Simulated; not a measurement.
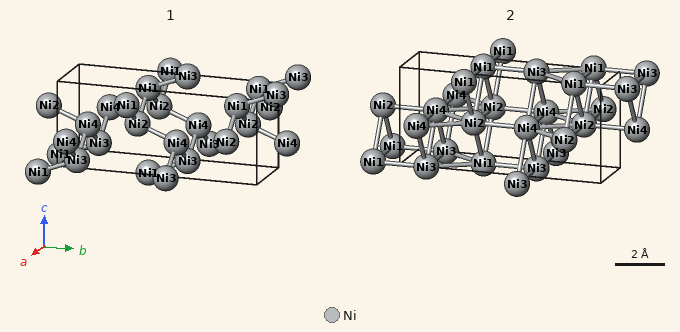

Two geometries of solid Ni (built on the black phosphorus_64 type) (coarse preliminary run), drawn at one scale. One is the start of a relaxation, the other its converged end. Style: ball-and-stick. Shown: the conventional cell (2 times the calculation's cell), slightly off an axis. Lengths and directions refer to the drawn axes.

Computed with DFT PBE, scalar-relativistic, plane waves, PAW. Settings: plane-wave cutoff 420 eV; k-point mesh 6 × 6 × 6; occupations gaussian; smearing width 0.1 eV; collinear spin; cell and atoms relaxed; force threshold 0.04 eV/Å; at most 70 steps.

> Which of the two is the end point?

Structure 2 is the relaxed one. Case: black phosphorus type (Cmce, No. 64). After 8 accepted moves (10 points after the start) the energy has fallen by 2849 meV per atom. The largest force component goes from 10 to 0.00025 eV/Å. Pressure: 119.45 GPa at the start and −0.01 GPa at the end. At 2 points the geometry stayed and the basis and grid were re-selected for the new cell (energy shift of 5.2 meV per atom at most each time). The largest moves relative to the cell, 0.48 Å, are those of Ni1, Ni2, Ni3 and Ni4. Ni4 goes along [0 1 3]. Cell: a 2.764 → 2.472 Å (−10.6 %), b 8.769 → 8.845 Å (+0.9 %), c 3.658 → 4.189 Å (+14.5 %). Volume +3.3 %. Near-neighbour distances that change, for instance: Ni1–Ni3 3.074 → 2.427 Å, Ni1–Ni2 1.811 → 2.432 Å, Ni1–Ni3 (another image) 1.840 → 2.334 Å, Ni1–Ni2 (another image) 2.846 → 2.432 Å. New near contacts form: Ni1–Ni3 (3.07 → 2.43 Å), Ni2–Ni4 (3.07 → 2.43 Å). Bond angles that change, for instance: Ni2–Ni1–Ni2 99.5° → 61.1°, Ni2–Ni1–Ni3 103.4° → 90.0°. The space group (tolerance 0.01 Å) goes from Cmce (No. 64) to Fmmm (No. 69).

The PBE cell relaxation behind this (4 atoms in its input) took 2.9 min of wall time on one thread (processor not recorded). The program was a development build.
